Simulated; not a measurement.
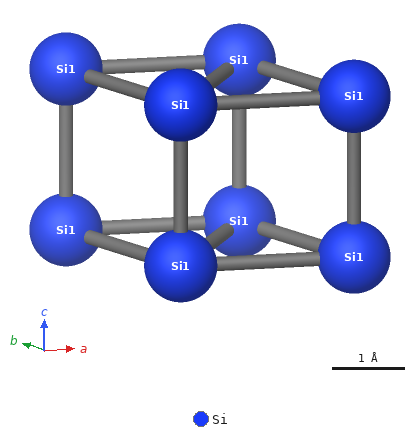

Figure 1. The structure as given in the input (ball-and-stick view of the cell of the calculation, seen at an oblique angle; atoms are numbered from 1 in the order of the input). Near neighbours in the crystal (not all of them lie inside the picture): Si has 8 Si at 2.32 to 2.45 Å.

## Single-point calculation of Si

Si (P6/mmm, 1 atom in the cell), computed with DFT, PBE, PAW with the program's default frozen-core files, scalar-relativistic, no spin polarisation.

It belongs to a series of runs on one base structure; here: volume scaled by 0.8, PAW files. Figures and captions count atoms from 1; the log counts them from 0 in places.

**The program's output**
```
Engine: dft, x86_64-unknown-linux-gnu
Pseudopotentials: kind: paw
Pseudopotential: Si, paw, valence charge 4, recommended cutoff 420 eV (normal), Si.paw
Functional definition: PBE
  parameter kappa = 0.804
  parameter beta = 0.06672455060314922
  exchange = pbe_x(kappa = kappa, mu = beta*pi^2/3)
  correlation = pbe_c(beta = beta)
Crystal: 1 atoms, lattice volume = 12.055 Å³
Basis set: ecut = 420 eV, 229 PW (Γ), exchange–correlation on 36×36×32 points (8 copies of the dense FFT grid, shifted against one another)
Bands: 6, of which v1, the nominal top of the filled ones, is band 2 counted from 1 (1 counted from 0)
Symmetry: 24 space group operations
Space group: P6/mmm (ITA 191), of the structure as read, at distance tolerance 2.3e-5 Å
k-points: 240 of 3840
Non-local potential: Si, projectors of the file, l = 0: 2, l = 1: 2, l = 2: 2
PAW form: soft (Blöchl's): semilocal exchange-correlation on the pseudo side does not see the compensation charge
PAW one-centre angular grid: Si, 110 points (default); XC on 64 Gauss nodes
Initial density: superposition of atomic densities (neutral atoms: chi_scale 0, normalization atom), corrected by the library's trained network
Initial wavefunctions: pseudopotential atomic-orbital guess
Functional: x = pbe(κ = 0.804, μ = 0.2195149727645171), c = pbe(β = 0.06672455060314922)
SCF iter   1: F=—  HF=-635.200529 eV  |F-HF|=—  |Δ(HF+E_count)|=         —  Δρ=3.99e-3  dr2=1.46e-3  ethr=1.77e-3  ⟨swp⟩=5.3  Hψ=13590  notcnv=0
preconditioner: auto → none  [metal: Δε(μ)=0.006 eV  Ē_g=15.699 eV  σ=0.080 eV  W_gap=0.02  n_scr=0 (ndim 8)  ℏωp=21.4 eV  f_vac=0.000  D(μ)=0.37/eV (n_scr^D=0)]
SCF iter   2: F=—  HF=-635.200240 eV  |F-HF|=—  |Δ(HF+E_count)|=   2.88e-4  Δρ=1.55e-3  dr2=1.86e-4  ethr=3.65e-5  ⟨swp⟩=1.0  Hψ=3362  notcnv=0
SCF iter   3: F=—  HF=-635.200231 eV  |F-HF|=—  |Δ(HF+E_count)|=   9.64e-6  Δρ=2.02e-4  dr2=1.93e-6  ethr=4.64e-6  ⟨swp⟩=1.5  Hψ=1667  notcnv=0
SCF iter   4: F=—  HF=-635.200232 eV  |F-HF|=—  |Δ(HF+E_count)|=   1.22e-6  Δρ=1.41e-5  dr2=1.98e-8  ethr=4.83e-8  ⟨swp⟩=2.0  Hψ=1888  notcnv=0
iter 5 did not close the SCF: its close was put off for the readings that it lacked (scf_convergence_deferred on its scf_iter line)
SCF iter   5: F=-635.200232 eV  HF=-635.200232 eV  |F-HF|=4.41e-11  |Δ(HF+E_count)|=   5.19e-9  Δρ=1.12e-6  dr2=6.88e-11  ethr=4.95e-10  ⟨swp⟩=2.0  Hψ=1897  notcnv=0
SCF iter   6: F=-635.200232 eV  HF=-635.200232 eV  |F-HF|=6.82e-13  |Δ(HF+E_count)|=  5.43e-11  Δρ=9.52e-8  dr2=5.47e-13  ethr=1.72e-12  ⟨swp⟩=3.4  Hψ=5375  notcnv=0
SCF 1 converged in 6 iterations: F = -635.200232 eV  dr2 = 5.47e-13
  greatest PAW one-centre occupation: 0.661 electrons in one spin orbital (limit 2), on the Si atom at site 0 (counted from 0), in its partial waves of l = 0
```

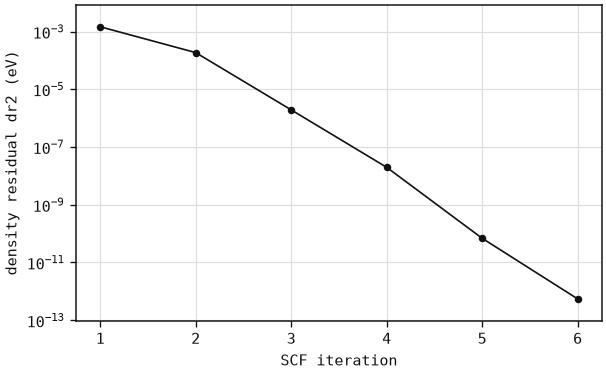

Figure 2. Convergence of the self-consistent field: density residual dr2 against the SCF iteration. The residual falls at every step.

```
SCF converged after 6 iterations
Free energy (F): -635.200232 eV
Harris-Foulkes:  -635.200232 eV  (|F-HF|=6.82e-13)
Internal energy: -635.192786 eV  (E = F + TS)
E sigma→0 (E₀):  -635.196509 eV
Entropy (-TS):   -0.007446 eV (-7.446 meV/atom)
Fermi energy:    13.121979 eV
--- Per-component energies (eV) ---
  E_band       = 27.102327
  E_kinetic    = 46.251913
  E_local      = 5.706160  (includes V_loc(G=0)·N_el)
  E_nonlocal   = 26.630952
  E_hartree    = 0.702246
  E_xc         = -57.936356
  E_vxc        = -50.391283  (∫ρ·V_xc dr)
  E_paw        = -512.843429  (= ΣΔE_a)
  E_vpaw       = -2.499915  (= ΣTr[D̂ρ^β])
  E_aug_tail   = 0.000007  (compensation charges beyond the density's cutoff)
  E_ewald      = -143.704279
  E_smearing   = -0.007446  (= −TS)
  E_closure    = 0.000000  (closes the sum)
  Σ components = -635.200232   (vs F -635.200232, Δ=0.00e0)
--- Forces (eV/Å), atoms counted from 1 ---
  atom   1  Si     0.00000000     0.00000000     0.00000000
  max |Σ_I F_I| component: 0.00e0 eV/Å
--- Stress (GPa, compression-positive) ---
       39.811337       0.000000       0.000000
        0.000000      39.811337       0.000000
        0.000000       0.000000      39.939160
  P = ⅓ Tr σ = 39.8539 GPa (398.539 kbar)
--- Band table (eV; the first three rows and the last of 240) ---
  k-point 0: bands = ["-2.9046", "20.6800", "22.3792", "25.9471", "25.9471", "26.2630"]
  k-point 1: bands = ["-2.7859", "18.6442", "24.3818", "26.0353", "26.0353", "26.3587"]
  k-point 2: bands = ["-2.4306", "15.9994", "26.3000", "26.3000", "26.6404", "26.6404"]
  k-point 239: bands = ["11.0791", "11.9802", "12.5533", "15.9544", "16.7635", "17.2516"]
--- Löwdin populations: 1 site ---
  site symbol       q [e]
     0     Si      3.9180
  spilling = 0.020511 (of n_electrons = 4.000000)
```

**File populations.tsv**
```
# site	symbol	l	j	q
# orbitals = lowdin
# n_electrons = 4.000000
# spilling = 0.020511
0	Si	0_3S	-	1.192343
0	Si	1_3P	-	2.725614
```

**File rho_z.tsv**
```
# z_ang	rho[e/angstrom^3]
# format = dft-planar-average/11
# lattice	2.449882271	0.000000000	0.000000000
# lattice	-1.224941135	2.121660283	0.000000000
# lattice	0.000000000	0.000000000	2.319274874
# sites	1
# site	14	0.000000000	0.000000000	0.000000000
0.000000	3.792658e-1
0.144955	3.761767e-1
0.289909	3.682943e-1
0.434864	3.570207e-1
0.579819	3.408081e-1
0.724773	3.184372e-1
0.869728	2.940868e-1
1.014683	2.755969e-1
1.159637	2.688190e-1
1.304592	2.755969e-1
1.449547	2.940868e-1
1.594501	3.184372e-1
1.739456	3.408081e-1
1.884411	3.570207e-1
2.029366	3.682943e-1
2.174320	3.761767e-1
```

**File v_z.tsv**
```
# z_ang	v_es[eV]	v_tot[eV]
# format = dft-planar-average/11
# xc	pbe
# density_cutoff_ev	1680
# datasets	Si=:simpson_from_first_knot:soft
# lattice	2.449882271	0.000000000	0.000000000
# lattice	-1.224941135	2.121660283	0.000000000
# lattice	0.000000000	0.000000000	2.319274874
# sites	1
# site	14	0.000000000	0.000000000	0.000000000
0.000000	-8.941226e0	-2.284174e1
0.144955	-8.035012e0	-2.174484e1
0.289909	-5.452837e0	-1.863081e1
0.434864	-1.588064e0	-1.392117e1
0.579819	2.919160e0	-8.630863e0
0.724773	7.122740e0	-3.982194e0
0.869728	1.002361e1	-7.206796e-1
1.014683	1.155985e1	1.081519e0
1.159637	1.207751e1	1.670186e0
1.304592	1.155985e1	1.081519e0
1.449547	1.002361e1	-7.206796e-1
1.594501	7.122740e0	-3.982194e0
1.739456	2.919160e0	-8.630863e0
1.884411	-1.588064e0	-1.392117e1
2.029366	-5.452837e0	-1.863081e1
2.174320	-8.035012e0	-2.174484e1
```

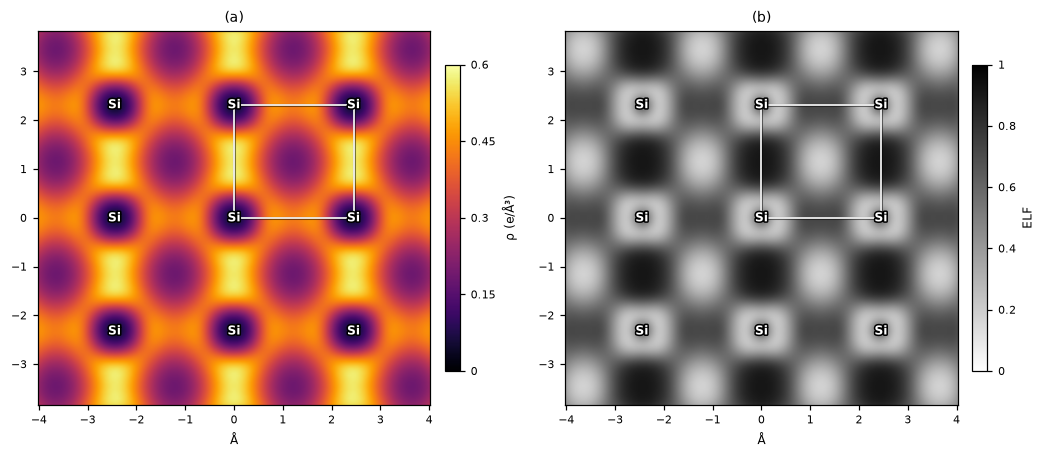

Figure 3. (a) valence pseudo-density; (b) electron localisation function on the (100) plane of the conventional cell. Atoms in the plane: Si. Si–Si (2.32 Å): the density is about 0.56 e/Å³ at the midpoint, a local maximum along the line; the ELF peaks at about 0.90 between the atoms, which marks localised, shared-pair bonding. Si–Si (2.45 Å): ρ at the midpoint is about 0.43 e/Å³, a local maximum along the line; the ELF peaks at about 0.70 between the atoms. Away from the nuclei the density in this plane falls to 0.18 e/Å³ at its lowest. In a PAW calculation such maps are meaningful between the atoms, not at the nuclei.

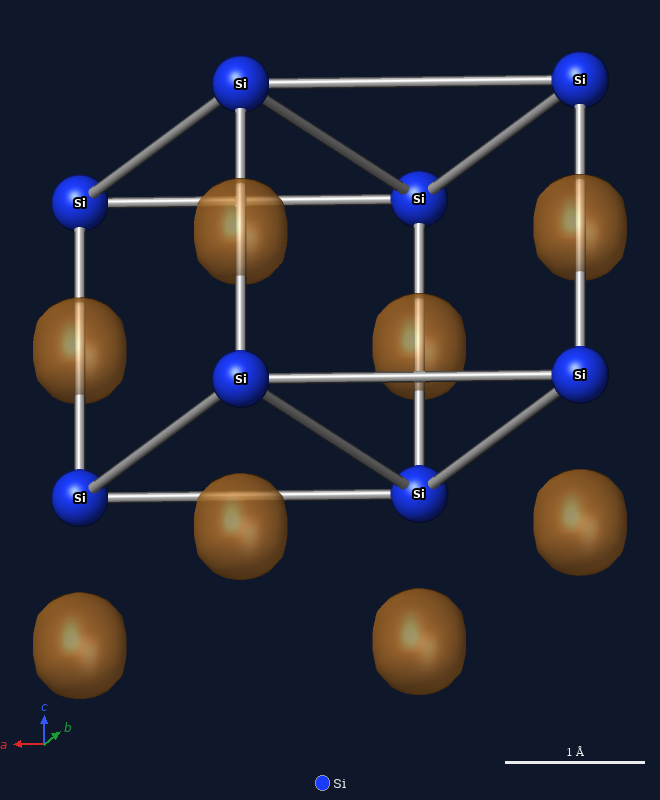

Figure 4. Isosurface of the ELF at 0.85 (orange), seen at an oblique angle. Only the valence region is drawn (cores and ρ < 0.01 e/Å³ removed). Sticks mark near contacts. The outline is the cell set on symmetry axes. The ELF exceeds this value in one region between bonded Si–Si atoms (shared pairs), counted in one cell of 1 atoms. Profiles from the grid: Si–Si (2.32 Å): the ELF peaks at about 0.90 between the atoms, as expected for localised, shared-pair bonding. Si–Si (2.45 Å): the ELF peaks at about 0.70 between the atoms, which marks localised, shared-pair bonding.

The run was set up as follows.

**Input file**
```yaml
crystal:
  lattice:
    - [2.4498822706, 0.0, 0.0]
    - [-1.2249411353, 2.1216602826, 0.0]
    - [0.0, 0.0, 2.3192748736]
  atoms:
    - { symbol: Si, position: [0.0, 0.0, 0.0] }
kpoints:
  mp_grid: { grid: [16, 16, 15] }
scf:
  occupations: { method: fermi_dirac, width: 0.08 }
hamiltonian:
  xc: pbe
  pseudopotentials: { kind: paw }
output:
  forces: true
  stress: true
  eigenvalues: true
  populations: true
  write_density: true
  write_potential: true
  elf: true
  volumetric_format: npy
```

Launch command:
```bash
dft run input.yaml --threads 1 --pin off --max-ram 2048MiB --backend cpu --events-out ev --progress --plain --runs-dir out
```

**Summary**

```tsv
quantity	value
outcome	converged
space group (tolerance 0.01 Å)	P6/mmm (191)
electrons treated	4
free energy	−635.2002 eV
Fermi energy	13.122 eV
pressure	39.85 GPa
largest force (length of the vector)	under 0.001 eV/Å
hardware	1 thread of Intel Xeon (Granite Rapids), 32 GiB of memory available, shared host
wall time	0.92 s
peak memory	0.32 GiB
```

The cell is under a pressure of 40 GPa at this level, so it is not at its volume of zero pressure.
